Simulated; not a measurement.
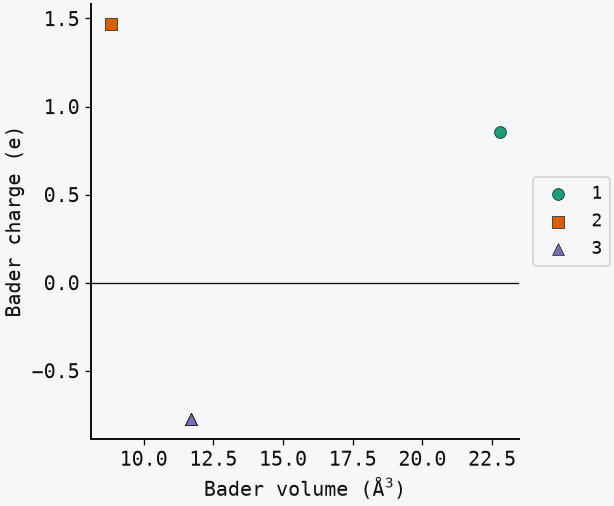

Bader charges of the atoms (positive: electrons lost), against the volumes of their basins.

The material is TlCoF₃, space group Pm-3m (No. 221), 5 atoms in the cell, a structure borrowed from another compound.

DFT with PBEsol, PAW plane waves, Ueff = 2.23 eV on Co d, spin-polarised, 6×6×6 k mesh, 420 eV cutoff, Gaussian smearing of 0.059 eV.

### Which number is which element?

1 is Tl; 2 is Co; 3 is F. The Bader charges are Co +1.47 e, Tl +0.86 e and F −0.78 e.

The structure was built from a prototype or by substitution, so it need not be a known phase. Spin-orbit coupling is left out, which matters for Tl.

The run behind this (5 atoms in its input) needed 2.1 min of wall time on one thread (processor not recorded). The program was a development build.
